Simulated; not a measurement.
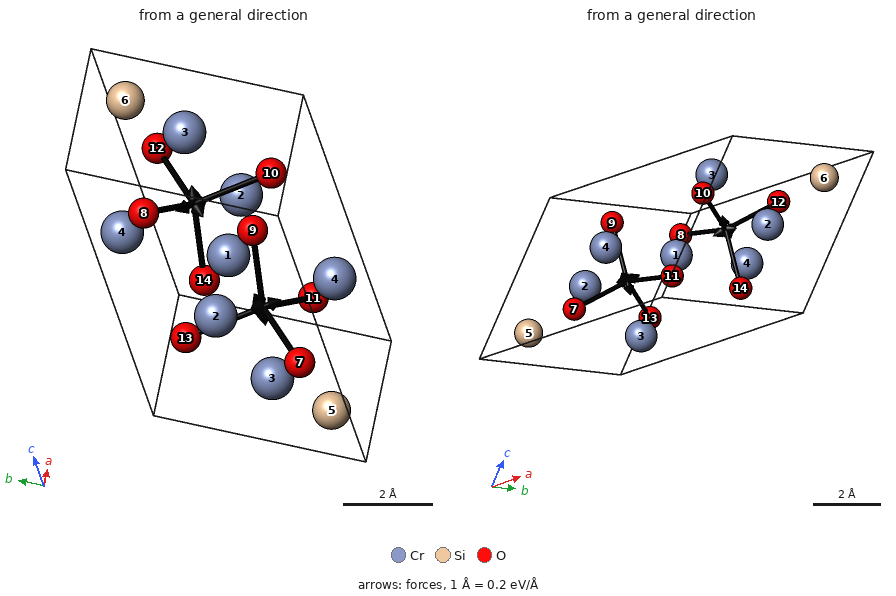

Spheres-only drawing of the structure, looking from two general directions. The frame is the simulation cell; atoms at its boundary are shown with their periodic copies. The arrows are the computed forces on the atoms.

System: Cr₂SiO₄. Theory: DFT, PAW plane waves, PBEsol. Numerical settings: plane-wave cutoff 420 eV, k-points on a 7×7×7 grid, Fermi-Dirac smearing of 0.011 eV, no spin polarisation (a spin-restricted run, not always the ground state).

Question: Is the structure at rest?

Answer: No. The atoms still feel forces of up to about 0.42 eV/Å, far above a usual threshold of 0.01 to 0.03 eV/Å.

Provenance: a generated cell, made by putting these elements into a known structure type (the compound may or may not exist in this form); not relaxed. The program was used for an electronic-structure calculation on it.

Run time: the run behind this (14 atoms in its input) took 1.7 min on one thread (processor not recorded). The program was a development build.
